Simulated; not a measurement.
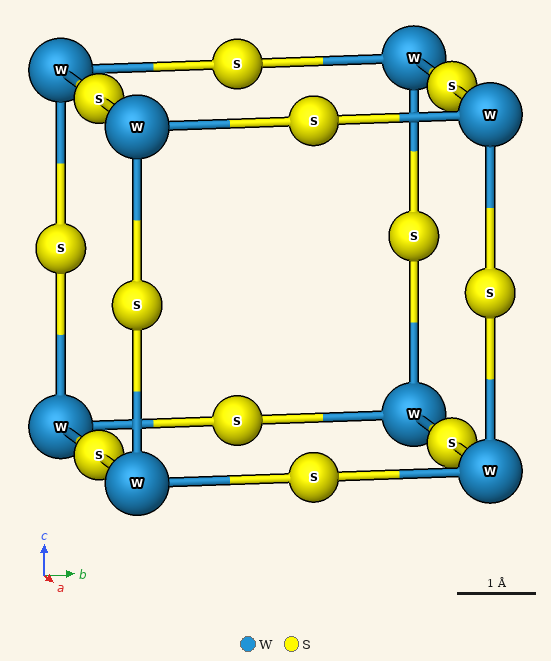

Lattice vibrations of solid WS₃ (a generated structure), space group Pm-3m (No. 221), at the zone centre. The picture is a ball-and-stick view of the cell of the calculation, seen slightly off an axis.

All numbers below come from an electronic-structure code, DFT PBEsol, scalar-relativistic, plane waves, PAW. (plane-wave cutoff 420 eV; k-point mesh 10 × 10 × 10; occupations fermi dirac; smearing width 0.15 eV; no spin polarisation)

The frequencies depend somewhat on the k-mesh and the smearing.

Question: Which optical modes does it have, at what frequencies, and is it stable there?

Answer: The calculation's cell holds 4 atoms, so there are 9 optical modes, in 3 levels. The optical modes span 2T₁u + T₂u. No level is unstable.

```json
{"level": "1", "symmetry": "T₁u", "frequency (cm⁻¹)": "91", "activity": "infrared-active"}
{"level": "2", "symmetry": "T₂u", "frequency (cm⁻¹)": "117", "activity": "silent"}
{"level": "3", "symmetry": "T₁u", "frequency (cm⁻¹)": "387", "activity": "infrared-active"}
```

In this calculation the crystal has no gap, so free carriers would screen its infrared response.

The modes drawn as arrows (one member of each degenerate set):

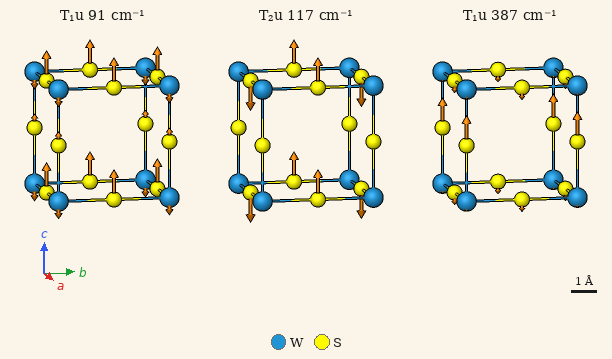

The PBEsol phonon run behind this took 3.3 min (wall time) on 2 threads of Intel Xeon at 2.5 GHz (Skylake/Cascade Lake), with a peak memory of 1.7 GiB. The command was `dft run input.yaml --threads 2 --pin off --max-ram 6144MiB --backend cpu --events-out ev --progress --plain --runs-dir out`. The host was shared, and the program was a development build.
